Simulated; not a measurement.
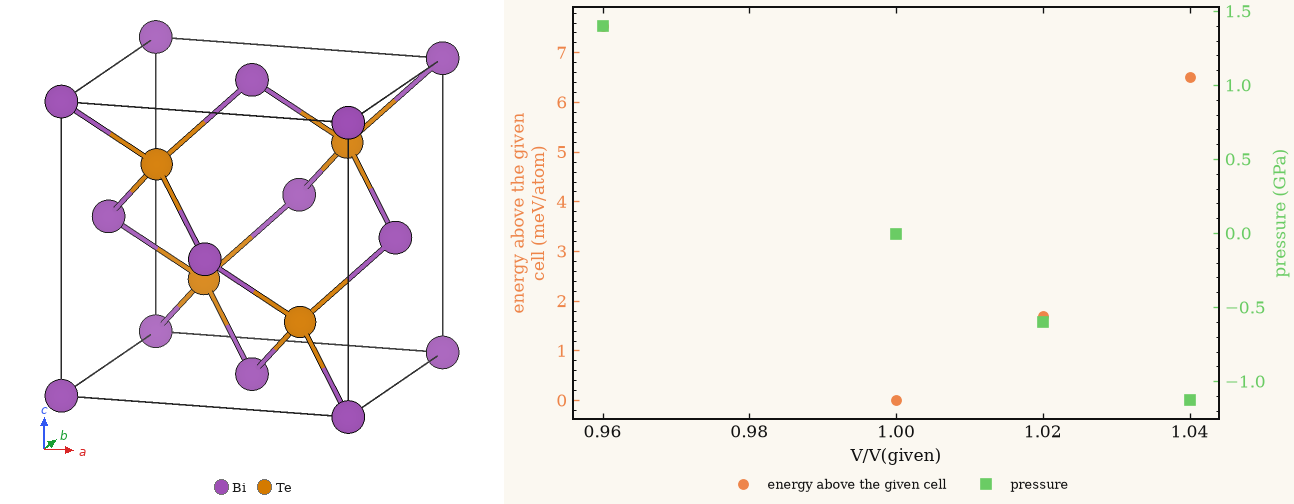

The picture above shows the energy above the given cell and pressure against V/V(given) for BiTe, space group F-43m (No. 216) (cell built by us, not taken from a database). The conventional cell is drawn beside the plot.

Starting cell:
```xyz
2
Lattice="0.0000 3.5608 3.5608 3.5608 0.0000 3.5608 3.5608 3.5608 0.0000" Properties=species:S:1:pos:R:3 pbc="T T T"
Bi    0.0000    0.0000    0.0000
Te    1.7804    1.7804    1.7804
```

How it was computed, with an electronic-structure code: plane-wave density functional theory, PAW datasets, Gaussian smearing 0.05 eV: equation of state, the given cell scaled in volume with shape and atoms relaxed at each volume (as far as symmetry leaves them free); third-order Birch-Murnaghan fit. Level: PBEsol, no spin polarisation.

```tsv
setting	value
PAW set	soft_2
wave cutoff	420 eV
k mesh	8×8×8
```

V(given) is 45.15 Å³/atom.

The point at V/V(given) 0.98 is left out of the plot. What does the calculation give there?

```tsv
V/V(given)	energy above the given cell (meV/atom)	pressure (GPa)
0.98	1.79	0.654
```

Time and hardware: 5 of the runs behind this (PBEsol single point; inputs of 2 atoms) needed 1.1 to 5.3 s of wall time each (median 1.2 s), on 4 threads (processor not recorded). The program was a development build.
